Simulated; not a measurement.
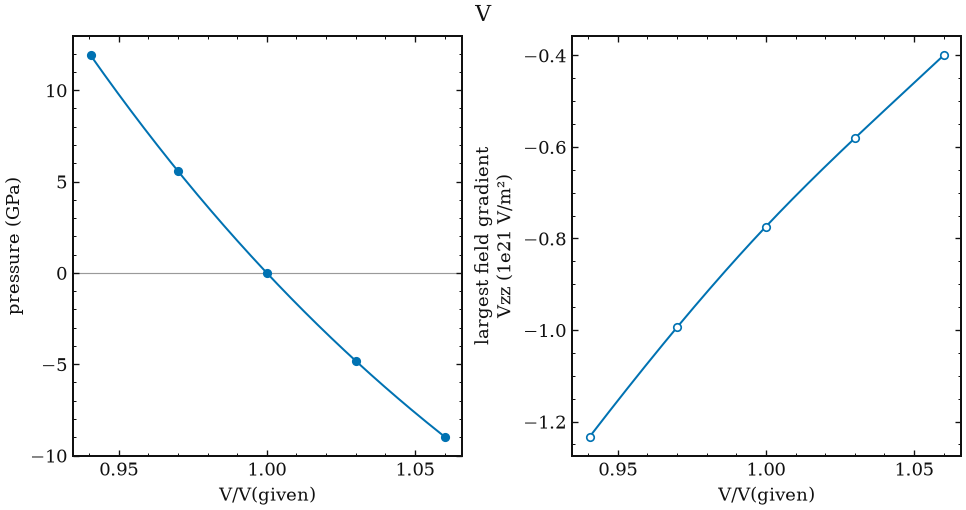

The figure shows the pressure and largest field gradient Vzz against V/V(given) for V, space group P6_3/mmc (No. 194).

Starting cell:
```
CELL_PARAMETERS angstrom
2.61252 0.00000 0.00000
-1.30626 2.26251 0.00000
0.00000 0.00000 4.68790
ATOMIC_POSITIONS crystal
V 0.33333 0.66667 0.25000
V 0.66667 0.33333 0.75000
```

How it was computed, with an electronic-structure code: periodic Kohn-Sham DFT of a crystal at fixed atoms, scaled to the stated factor times the given cell; pressure positive in compression. Level: PBE, collinear spin. The state reached is without moments.

```tsv
setting	value
method	frozen-core PAW
relativity	scalar
k mesh	18×18×10
occupations	Fermi–Dirac
smearing width	0.08 eV
wave cutoff	420 eV
PAW set	soft_2
```

V(given) is 13.85 Å³/atom.

How does the pressure vary with V/V(given)?

It falls from 11.9 GPa at V/V(given) 0.941 to −9.0 GPa at 1.060, and changes sign near 1.000.

What does the largest field gradient Vzz do across the range?

It rises from −1.233 1e21 V/m² at V/V(given) 0.941 to −0.400 1e21 V/m² at 1.060.

What does the calculation give for the volume at zero pressure from a fit of the pressures?

13.8 Å³/atom.

What does the calculation give for the bulk modulus from that fit?

173 GPa.

Note: no gap: field gradients move with the k mesh; the atomic fractions, and in a volume scan the shape, are frozen while scaling, which makes layered, chain and framework solids too stiff.

Timing: 5 timed runs behind this (inputs of 2 atoms) needed 18 to 32 s of wall time each (median 21 s), on one thread (processor not recorded). The program was a development build.
